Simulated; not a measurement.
System: Mn, space group P6_3/mmc (No. 194).

Starting cell:
```cif
data_structure
_symmetry_space_group_name_H-M 'P 1'
_symmetry_Int_Tables_number 1
_cell_length_a 2.5197
_cell_length_b 2.5197
_cell_length_c 8.1516
_cell_angle_alpha 90.000
_cell_angle_beta 90.000
_cell_angle_gamma 120.000
_cell_volume 44.82
loop_
_atom_site_label
_atom_site_type_symbol
_atom_site_fract_x
_atom_site_fract_y
_atom_site_fract_z
_atom_site_occupancy
Mn1 Mn 0.00000 0.00000 0.00000 1
Mn2 Mn 0.00000 0.00000 0.50000 1
Mn3 Mn 0.33333 0.66667 0.25000 1
Mn4 Mn 0.66667 0.33333 0.75000 1
```

Calculation: plane-wave DFT, scalar-relativistic PAW made under PBE with cores redone for the functional, no dispersion; the given relaxed cell is scaled uniformly, energy at zero smearing counts from the unscaled cell, pressure at the given Fermi-Dirac smearing is positive in compression. Level: BLYP, spin-polarised.

wave cutoff 420 eV; smearing width 0.05 eV; k mesh 16×16×5.

V(given) is 11.21 Å³/atom.

Predict the energy change per atom against V/V(given). The V/V(given) takes the values 0.88, 0.92, 0.96, 1.00, 1.04, 1.08, 1.12.

A third-order Birch–Murnaghan fit gives V0 = 11.21 Å³/atom, B0 = 192 GPa. The energy change per atom is 138 meV at V/V(given) 0.88 and 69 meV at 1.12; the lowest computed point is at V/V(given) 1.00 (0 meV), in a single well.

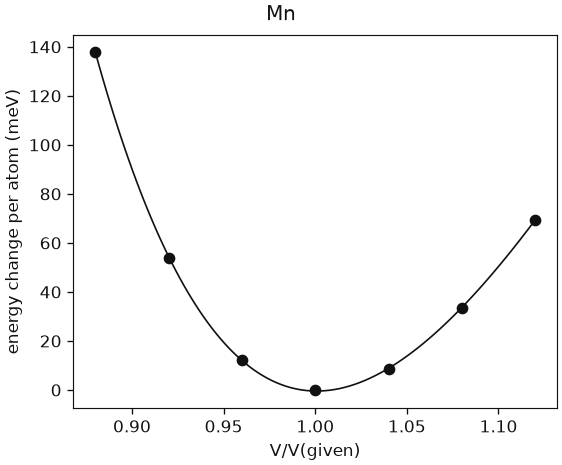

Note: search for a lower magnetic state is off.

Run times: 7 timed runs behind this (BLYP equation of state; inputs of 4 atoms) took 9.7 to 15 s of wall time each (median 11 s), on 2 threads (processor not recorded). The program was a development build.
